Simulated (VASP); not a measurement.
**A series of single points on CdSe**

System: CdSe (F-43m, 2 atoms in the cell).
Method: DFT, PBE, plane waves, PAW (VASP 6.6.1).

The 8 runs differ only in the geometry, by an even scaling of the cell at fixed fractional positions. The structure was built on a prototype by a generator. The geometry comes from this level: r2SCAN (a point of a series of strains).

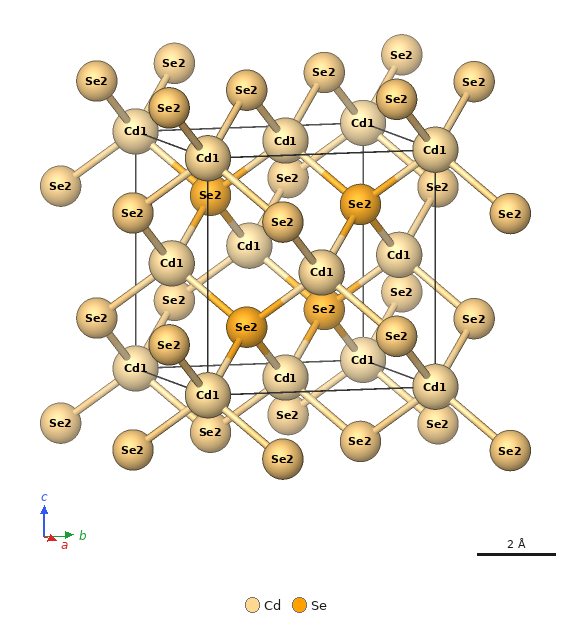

Figure 1. The structure of run 5 (ball-and-stick view of the cell 4 times as large as that of the calculation, set on its symmetry axes, seen slightly off an axis; neighbours outside the cell are drawn fainter; atoms are numbered from 1 in the order of the input). An atom can appear more than once, as a periodic image.

## INCAR of run 5
```
ENCUT = 520.000000
SIGMA = 0.020000
EDIFF = 1.00e-07
GGA = PE
PREC = Accurate
IBRION = -1
ISIF = 2
ISMEAR = -1
NBANDS = 16
NELM = 120
NSW = 0
LASPH = .TRUE.
LCHARG = .FALSE.
LWAVE = .FALSE.
LREAL = .FALSE.
```

## KPOINTS of run 5
```
KPOINTS created by Atomic Simulation Environment
0
Gamma
8 8 8
0 0 0
```

## KPOINTS_OPT of run 5
```
special points
6
Reciprocal
0.0000000000 0.0000000000 0.0000000000 1
-0.5000000000 -0.5000000000 0.0000000000 1
-0.3750000000 -0.3750000000 0.2500000000 1
-0.3750000000 0.0000000000 0.3750000000 1
0.0000000000 0.0000000000 0.5000000000 1
-0.5000000000 -0.2500000000 0.2500000000 1
```

## POSCAR of run 5
```
Cd Se
 1.0000000000000000
     0.0000000000000000    3.0677809653998871    3.0677809653998871
     3.0677809653998871    0.0000000000000000    3.0677809653998871
     3.0677809653998871    3.0677809653998871    0.0000000000000000
 Cd  Se
   1   1
Cartesian
  0.0000000000000000  0.0000000000000000 -0.0000000000000000
  1.5338904826999433  1.5338904826999433  1.5338904826999433
```

Command:
```bash
mpirun -np 1 vasp_std
```

Lattice vectors (Å) and fractional positions of run 5:
```
   0.000000    3.067781    3.067781
   3.067781    0.000000    3.067781
   3.067781    3.067781    0.000000
Cd -0.000000  0.000000  0.000000
Se  0.250000  0.250000  0.250000
```

Run 2 differs from it as follows:
```diff
-     0.0000000000000000    3.0677809653998871    3.0677809653998871
-     3.0677809653998871    0.0000000000000000    3.0677809653998871
-     3.0677809653998871    3.0677809653998871    0.0000000000000000
+     0.0000000000000000    2.9757475364000001    2.9757475364000001
+     2.9757475364000001    0.0000000000000000    2.9757475364000001
+     2.9757475364000001    2.9757475364000001    0.0000000000000000
-  0.0000000000000000  0.0000000000000000 -0.0000000000000000
-  1.5338904826999433  1.5338904826999433  1.5338904826999433
+  0.0000000000000000  0.0000000000000000  0.0000000000000000
+  1.4878737682000001  1.4878737682000001  1.4878737682000001
```

## Results, with one run withheld

```tsv
run	volume per atom (Å³)	free energy per atom, from the lowest run given (meV)	pressure (GPa)
1	25.544	119.20	10.18
2	26.350	?	?
3	27.174	41.45	5.35
4	28.014	18.65	3.39
5	28.872	5.14	1.69
6	29.747	0.00	0.22
7	31.549	11.36	−2.12
8	32.477	26.39	−3.05
```

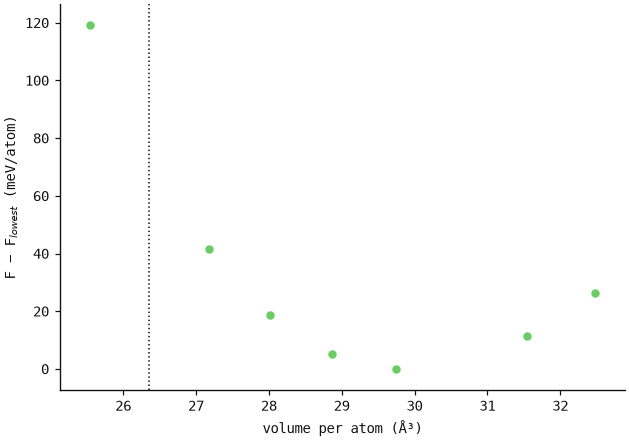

Figure 2. Free energy per atom of the runs given; the dotted line marks run 2.

Fit the runs given and predict run 2.

A cubic polynomial in V^(−2/3) (the Birch–Murnaghan form), fitted to the 7 runs given, misses them by at most 0.01 meV per atom. With x = V^(−2/3) − 0.10616 Å⁻², it reads F = 4.7485 + 4148.8 x + 8.9142e+05 x² + 2.8655e+06 x³ (meV per atom). At run 2 it gives 74.60 meV per atom, and the run itself gives 74.58. The slope of the fit gives a pressure −dF/dV of 7.61 GPa there, and the run prints 7.60 GPa. The fit has its minimum at 29.900 Å³ per atom, where V d²F/dV² gives 44.7 GPa: the bulk modulus at this level, since symmetry fixes the shape and the positions.

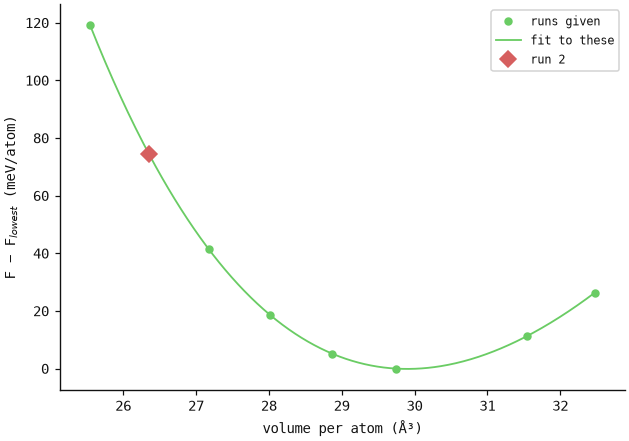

Figure 3. The fit and the withheld run.

## OSZICAR and lines of OUTCAR (run 2)
```
N       E                     dE             d eps       ncg     rms          rms(c)
DAV:   1     0.112640854570E+03    0.11264E+03   -0.88480E+03   928   0.102E+03
DAV:   2    -0.156980786615E+01   -0.11421E+03   -0.10818E+03  1088   0.255E+02
DAV:   3    -0.570299999271E+01   -0.41332E+01   -0.41263E+01  1184   0.507E+01
DAV:   4    -0.571913575436E+01   -0.16136E-01   -0.16135E-01  1128   0.316E+00
DAV:   5    -0.571923189176E+01   -0.96137E-04   -0.96137E-04  1168   0.213E-01    0.722E+00
DAV:   6    -0.537295463544E+01    0.34628E+00   -0.51635E-01  1360   0.924E+00    0.555E+00
DAV:   7    -0.534911158679E+01    0.23843E-01   -0.16224E-01  1128   0.271E+00    0.226E+00
DAV:   8    -0.534993266175E+01   -0.82107E-03   -0.16257E-02  1056   0.161E+00    0.269E-01
DAV:   9    -0.535003834934E+01   -0.10569E-03   -0.16124E-03  1152   0.554E-01    0.520E-02
DAV:  10    -0.535010347016E+01   -0.65121E-04   -0.17009E-04  1216   0.169E-01    0.408E-02
DAV:  11    -0.535014595565E+01   -0.42485E-04   -0.69084E-05  1104   0.531E-02    0.130E-02
DAV:  12    -0.535014611150E+01   -0.15585E-06   -0.22935E-06  1160   0.211E-02    0.488E-03
DAV:  13    -0.535014641713E+01   -0.30563E-06   -0.12458E-06  1184   0.955E-03    0.160E-03
DAV:  14    -0.535014644796E+01   -0.30830E-07   -0.33287E-08   864   0.131E-03
   1 F= -.53501464E+01 E0= -.53501464E+01  d E =-.513443E-10
       N       E                     dE             ncg
DAV:   1     0.559929352769E+03   -0.30921E+04      200
DAV:   2    -0.782499783818E+02   -0.63818E+03      224
DAV:   3    -0.100783859186E+03   -0.22534E+02      232
DAV:   4    -0.100871677347E+03   -0.87818E-01      240
DAV:   5    -0.100872186796E+03   -0.50945E-03      240
DAV:   6    -0.100872192893E+03   -0.60971E-05      248
DAV:   7    -0.100872192984E+03   -0.91113E-07      240
[... from OUTCAR:]
   NELECT =      18.0000    total number of electrons
 E-fermi :   1.8589
  free  energy   TOTEN  =        -5.3501464480 eV
  energy  without entropy=       -5.3501464479  energy(sigma->0) =       -5.35014645
```

Timing: 8 timed runs behind this (PBE single point; inputs of 2 atoms) needed 15 to 33 s of wall time each (median 21 s), on one MPI rank of Intel Xeon Platinum 8488C. The hosts were shared, so the times are rough.
